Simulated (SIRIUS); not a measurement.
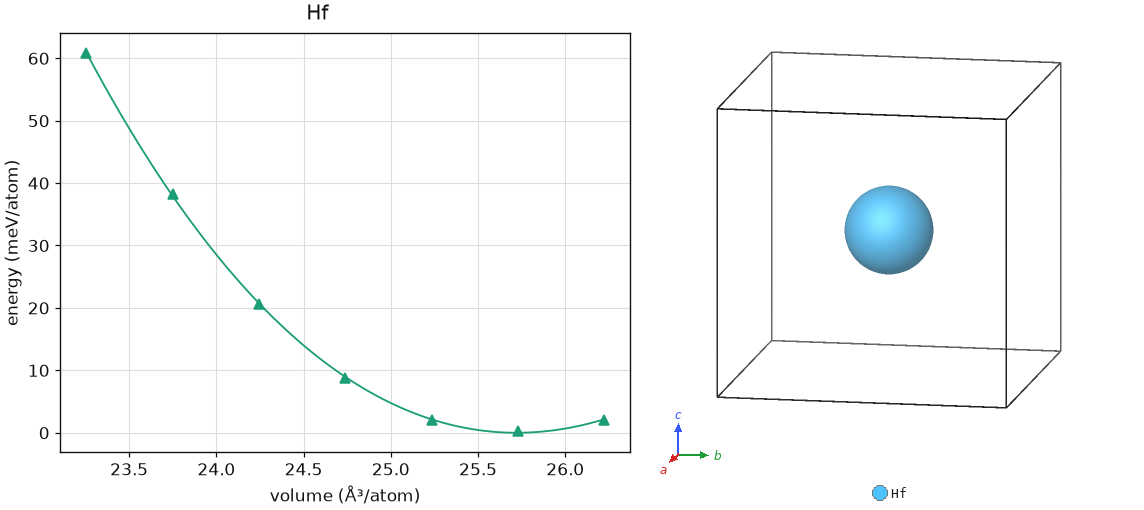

Plotted: energy against volume for Hf, space group Pm-3m (No. 221). The conventional cell is drawn beside the plot.

Cell as given: a = 2.914 Å, b = 2.914 Å, c = 2.914 Å, α = 90.00°, β = 90.00°, γ = 90.00°; 1 atom.

Computed with SIRIUS 7.12.0: all-electron LAPW DFT, no spin polarisation; energies at scaled volumes of the given cell, shape and fractions fixed, counted from the fit's minimum, third-order Birch-Murnaghan fit. Level: BLYP.

```tsv
setting	value
k mesh	9×9×9
occupations	Fermi–Dirac
smearing width	0.05 eV
potentials	all electron FP LAPW
program settings	basis apw+lo standard, gk cutoff 3.47 1/bohr, pw cutoff 20 1/bohr
```

This calculation gives: equilibrium volume 25.72 Å³/atom and bulk modulus 72.7 GPa.

Now the level changes from BLYP to revPBE. What happens?

The equilibrium volume falls from 25.72 to 25.31 Å³/atom (−1.6 %) and the bulk modulus hardly changes (72.7 and 73.2 GPa).

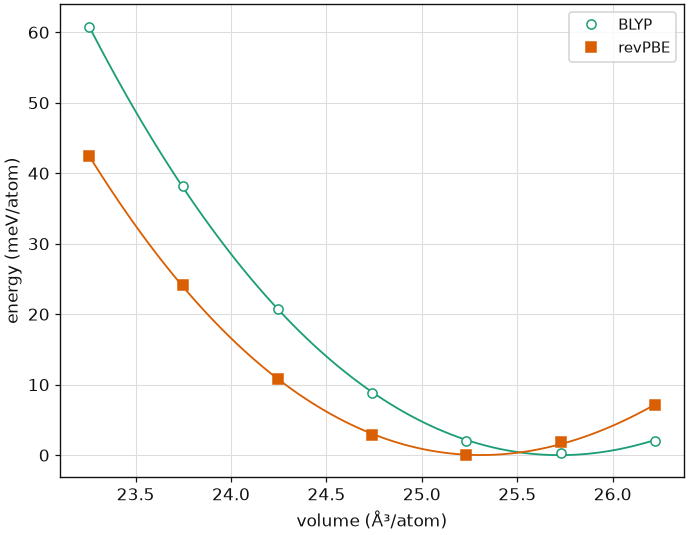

The two results together.

V0 and the bulk modulus come from third-order Birch–Murnaghan fits.

Wall-clock times: BLYP equation of state, 4.1 min; revPBE equation of state, 4.4 min. They ran on one thread of Arm Neoverse V2. This isn't a like-for-like benchmark. The hosts were shared with other jobs.
